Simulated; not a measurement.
**Run report: Lu, single-point calculation**

- system: Lu (2 atoms in the cell)
- method: DFT, PBE, PAW with the program's default frozen-core files, scalar-relativistic, no spin polarisation

Its volume is 0.80 times that of the source entry. It belongs to a series of runs on one base structure; here: volume scaled by 0.8, PAW files. Figures and captions count atoms from 1; the log counts them from 0 in places.

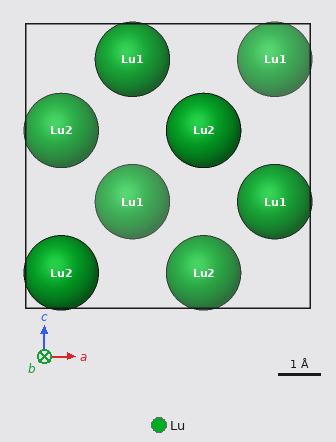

The input geometry (spheres-only view of the cell 4 times as large as that of the calculation, set on its symmetry axes, along the b axis; atoms are numbered from 1 in the order of the input).

### The input
```yaml
crystal:
  lattice:
    - [0.0, 3.4355414796, 3.4355414796]
    - [3.4355414796, 0.0, 3.4355414796]
    - [3.4355414796, 3.4355414796, 0.0]
  atoms:
    - { symbol: Lu, position: [-0.125, -0.125, -0.125] }
    - { symbol: Lu, position: [0.125, 0.125, 0.125] }
kpoints:
  mp_grid: { grid: [10, 10, 10] }
scf:
  occupations: { method: fermi_dirac, width: 0.08 }
hamiltonian:
  xc: pbe
  pseudopotentials: { kind: paw }
output:
  forces: true
  stress: true
  eigenvalues: true
  populations: true
  write_density: true
  write_potential: true
  elf: true
  volumetric_format: npy
```

Launch command:
```bash
dft run input.yaml --threads 1 --pin off --max-ram 2048MiB --backend cpu --events-out ev --progress --plain --runs-dir out
```

### Log
```
Lu: projections on atomic orbitals take those of the free atom [Kr 4d10] 4f14 5s2 5p6 5d1 6s2, of charge +0.00 (hamiltonian.pseudopotentials.projection_atoms); the dataset's partial waves leave at most 5.1e-5 of an orbital's norm unspanned inside its sphere
band count auto-derived: 31 (N_el = 50.0; filled up to band 25; 30 by the electrons, moments and atoms)
Engine: dft, aarch64-unknown-linux-gnu
Pseudopotentials: kind: paw
Pseudopotential: Lu, paw, valence charge 25, recommended cutoff 420 eV (normal), Lu.paw
Functional definition: PBE
  parameter kappa = 0.804
  parameter beta = 0.06672455060314922
  exchange = pbe_x(kappa = kappa, mu = beta*pi^2/3)
  correlation = pbe_c(beta = beta)
Crystal: 2 atoms, lattice volume = 81.099 Å³
Basis set: ecut = 420 eV, 1591 PW (Γ), exchange–correlation on 72×72×72 points (8 copies of the dense FFT grid, shifted against one another)
Bands: 31, of which v1, the nominal top of the filled ones, is band 25 counted from 1 (24 counted from 0)
Symmetry: 48 space group operations
Space group: Fd-3m (ITA 227), of the structure as read, at distance tolerance 4.3e-5 Å
k-points: 47 of 1000
Non-local potential: Lu, projectors of the file, l = 0: 3, l = 1: 2, l = 2: 2, l = 3: 3
PAW form: soft (Blöchl's): semilocal exchange-correlation on the pseudo side does not see the compensation charge
PAW one-centre angular grid: Lu, 590 points (default); XC on 64 Gauss nodes
Initial density: superposition of atomic densities (neutral atoms: chi_scale 0, normalization atom), corrected by the library's trained network
Initial wavefunctions: pseudopotential atomic-orbital guess
Functional: x = pbe(κ = 0.804, μ = 0.2195149727645171), c = pbe(β = 0.06672455060314922)
SCF iter   1: F=—  HF=-29460.728774 eV  |F-HF|=—  |Δ(HF+E_count)|=         —  Δρ=2.57e-3  dr2=6.44e-3  ethr=1.77e-3  ⟨swp⟩=5.6  Hψ=6443  notcnv=0
preconditioner: auto → LDOS  [metal: Δε(μ)=0.013 eV  Ē_g=12.208 eV  σ=0.080 eV  W_gap=0.04  n_scr=14 (ndim 8)  ℏωp=28.0 eV  f_vac=0.052  D(μ)=4.03/eV (n_scr^D=26)  β→1.0]
SCF iter   2: F=—  HF=-29460.732927 eV  |F-HF|=—  |Δ(HF+E_count)|=   4.15e-3  Δρ=3.30e-3  dr2=7.06e-3  ethr=1.29e-5  ⟨swp⟩=4.1  Hψ=5309  notcnv=0
SCF iter   3: F=—  HF=-29460.723808 eV  |F-HF|=—  |Δ(HF+E_count)|=   9.12e-3  Δρ=1.29e-3  dr2=1.11e-3  ethr=1.29e-5  ⟨swp⟩=3.0  Hψ=3477  notcnv=0
SCF iter   4: F=—  HF=-29460.723390 eV  |F-HF|=—  |Δ(HF+E_count)|=   4.19e-4  Δρ=2.66e-4  dr2=5.12e-5  ethr=2.23e-6  ⟨swp⟩=3.3  Hψ=4096  notcnv=0
SCF iter   5: F=—  HF=-29460.723391 eV  |F-HF|=—  |Δ(HF+E_count)|=   1.84e-6  Δρ=8.95e-5  dr2=3.08e-6  ethr=1.02e-7  ⟨swp⟩=2.0  Hψ=2116  notcnv=0
SCF iter   6: F=—  HF=-29460.723388 eV  |F-HF|=—  |Δ(HF+E_count)|=   3.28e-6  Δρ=2.39e-5  dr2=1.56e-7  ethr=6.16e-9  ⟨swp⟩=3.0  Hψ=3818  notcnv=0
SCF iter   7: F=-29460.723388 eV  HF=-29460.723388 eV  |F-HF|=3.66e-9  |Δ(HF+E_count)|=   4.07e-7  Δρ=2.53e-6  dr2=6.76e-9  ethr=2.00e-10  ⟨swp⟩=15.6  Hψ=18103  notcnv=0
SCF 1 converged in 7 iterations: F = -29460.723388 eV  dr2 = 6.76e-9
  greatest PAW one-centre occupation: 0.998 electrons in one spin orbital (limit 2), on the Lu atom at site 1 (counted from 0), in its partial waves of l = 0
SCF converged after 7 iterations
Free energy (F): -29460.723388 eV
Harris-Foulkes:  -29460.723388 eV  (|F-HF|=3.66e-9)
Internal energy: -29460.637986 eV  (E = F + TS)
E sigma→0 (E₀):  -29460.680687 eV
Entropy (-TS):   -0.085401 eV (-42.701 meV/atom)
Fermi energy:    8.850763 eV
--- Per-component energies (eV) ---
  E_band       = -278.607629
  E_kinetic    = 833.796033
  E_local      = -15967.434559  (includes V_loc(G=0)·N_el)
  E_nonlocal   = 1158.146989
  E_hartree    = 6754.258683
  E_xc         = -432.733703
  E_vxc        = -511.803545  (∫ρ·V_xc dr)
  E_paw        = -14751.016788  (= ΣΔE_a)
  E_vpaw       = 700.160875  (= ΣTr[D̂ρ^β])
  E_aug_tail   = 0.000064  (compensation charges beyond the density's cutoff)
  E_ewald      = -7055.654705
  E_smearing   = -0.085401  (= −TS)
  E_closure    = -0.000000  (closes the sum)
  Σ components = -29460.723388   (vs F -29460.723388, Δ=0.00e0)
--- Forces (eV/Å), atoms counted from 1 ---
  atom   1  Lu    -0.00000000     0.00000000     0.00000000
  atom   2  Lu    -0.00000000    -0.00000000    -0.00000000
  max |Σ_I F_I| component: 9.25e-18 eV/Å
--- Stress (GPa, compression-positive) ---
        2.901005      -0.000000       0.000000
       -0.000000       2.901005       0.000000
       -0.000000       0.000000       2.901005
  P = ⅓ Tr σ = 2.9010 GPa (29.010 kbar)
--- Band table (eV; the first three rows and the last of 47) ---
  k-point 0: bands = ["-48.0193", "-47.8880", "-18.9132", "-18.9132", "-18.9132", "-18.4055", "-18.4055", "-18.4055", "3.1499", "3.2214", "3.2214", "3.2214", "3.2498", "3.2498", "3.2498", "3.3077", "3.3077", "3.3077", "3.3323", "3.3323", "3.3323", "3.3387", "4.1181", "9.1042", "9.1042", "9.4930", "9.4930", "9.4930", "11.0854", "11.0854", "11.0854"]
  k-point 1: bands = ["-48.0170", "-47.8904", "-18.9189", "-18.9189", "-18.9122", "-18.4076", "-18.3996", "-18.3996", "3.1551", "3.2206", "3.2206", "3.2217", "3.2490", "3.2530", "3.2530", "3.3046", "3.3046", "3.3070", "3.3316", "3.3316", "3.3321", "3.3376", "4.2363", "9.0077", "9.0077", "9.4483", "9.6555", "9.6555", "10.7806", "11.0743", "11.0743"]
  k-point 2: bands = ["-48.0102", "-47.8972", "-18.9333", "-18.9333", "-18.9096", "-18.4131", "-18.3846", "-18.3846", "3.1667", "3.2202", "3.2202", "3.2222", "3.2466", "3.2591", "3.2591", "3.2972", "3.2972", "3.3045", "3.3290", "3.3290", "3.3317", "3.3347", "4.5820", "8.9127", "8.9127", "9.3373", "9.8755", "9.8755", "10.0736", "11.1165", "11.1165"]
  k-point 46: bands = ["-47.9538", "-47.9538", "-19.0236", "-19.0236", "-18.6659", "-18.6659", "-18.2930", "-18.2930", "3.2106", "3.2106", "3.2356", "3.2356", "3.2472", "3.2472", "3.2725", "3.2725", "3.2914", "3.2914", "3.3088", "3.3088", "3.3265", "3.3265", "7.7684", "7.7684", "8.0231", "8.0231", "10.0987", "10.0987", "10.4697", "10.4697", "12.7824"]
--- Löwdin populations: 2 sites ---
  site symbol       q [e]
     0     Lu     24.9614
     1     Lu     24.9614
  spilling = 0.001546 (of n_electrons = 50.000000)
```

### File populations.tsv
```
# site	symbol	l	j	q
# orbitals = lowdin
# n_electrons = 50.000000
# spilling = 0.001546
# projection_atom_Lu: [Kr 4d10] 4f14 5s2 5p6 5d1 6s2
0	Lu	0_5S	-	1.973688
0	Lu	0_6S	-	1.034217
0	Lu	1_5P	-	5.946564
0	Lu	2_5D	-	2.016849
0	Lu	3_4F	-	13.990034
1	Lu	0_5S	-	1.973688
1	Lu	0_6S	-	1.034217
1	Lu	1_5P	-	5.946564
1	Lu	2_5D	-	2.016849
1	Lu	3_4F	-	13.990034
```

### File rho_z.tsv
```
# z_ang	rho[e/angstrom^3]
# format = dft-planar-average/11
# lattice	0.000000000	3.435541480	3.435541480
# lattice	3.435541480	0.000000000	3.435541480
# lattice	3.435541480	3.435541480	0.000000000
# sites	2
# site	71	-0.858885370	-0.858885370	-0.858885370
# site	71	0.858885370	0.858885370	0.858885370
0.000000	8.829064e-1
0.134961	9.479766e-1
0.269922	1.116534e0
0.404882	1.313477e0
0.539843	1.439185e0
0.674804	1.418166e0
0.809765	1.243620e0
0.944726	9.761700e-1
1.079687	6.977675e-1
1.214647	4.659996e-1
1.349608	3.006303e-1
1.484569	1.951674e-1
1.619530	1.333557e-1
1.754491	9.928244e-2
1.889451	8.080769e-2
2.024412	7.049443e-2
2.159373	6.481989e-2
2.294334	6.203916e-2
2.429295	6.119927e-2
2.564255	6.203916e-2
2.699216	6.481989e-2
2.834177	7.049443e-2
2.969138	8.080769e-2
3.104099	9.928244e-2
3.239060	1.333557e-1
3.374020	1.951674e-1
3.508981	3.006303e-1
3.643942	4.659996e-1
3.778903	6.977675e-1
3.913864	9.761700e-1
4.048824	1.243620e0
4.183785	1.418166e0
4.318746	1.439185e0
4.453707	1.313477e0
4.588668	1.116534e0
4.723629	9.479766e-1
```

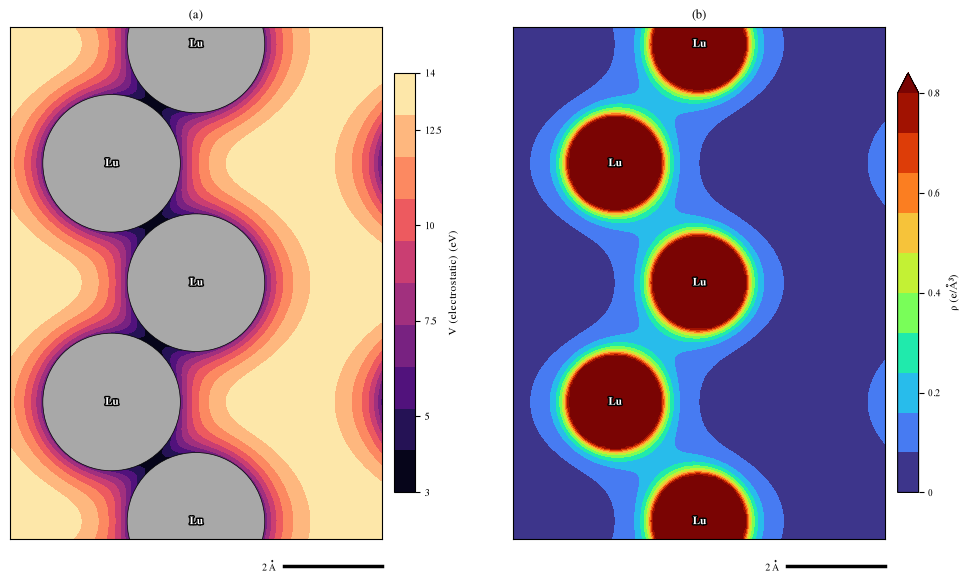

(a) electrostatic potential energy of an electron; (b) valence pseudo-density on the (110) plane of the conventional cell. Grey discs, where drawn, cover atomic cores. Atoms in the plane: Lu. Lu–Lu (2.98 Å): ρ is about 0.19 e/Å³ halfway. Away from the nuclei the density in this plane falls to 0.03 e/Å³ at its lowest. Outside the cores the potential energy rises away from the atoms and is highest about 3.0 Å from the nearest atoms; outside the discs it spans about 11 eV, and its zero is arbitrary. In a PAW calculation such maps are meaningful between the atoms, not at the nuclei.

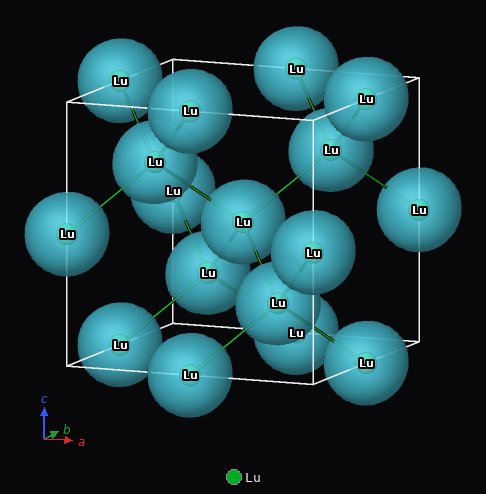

Isosurface of the valence electron density at 0.4 e/Å³ (cyan), seen slightly off an axis. Sticks mark near contacts. The outline is the cell set on symmetry axes. At this value the density breaks into separate islands; it holds about 85 % of the electrons treated as valence. It is pinched off along the Lu–Lu (2.98 Å) contacts. On the grid the lowest density along these lines, outside the cores, is 0.19 e/Å³ (Lu–Lu, 2.98 Å).

### Summary

| quantity | value |
| --- | --- |
| outcome | converged |
| space group (tolerance 0.01 Å) | Fd-3m (227) |
| electrons treated | 50 |
| free energy | −29460.7234 eV |
| Fermi energy | 8.851 eV |
| pressure | 2.90 GPa |
| largest force (length of the vector) | under 0.001 eV/Å |
| hardware | 1 thread of Arm Neoverse V1, 24 GiB of memory available, shared host |
| wall time | 11 s |
| peak memory | 0.38 GiB |
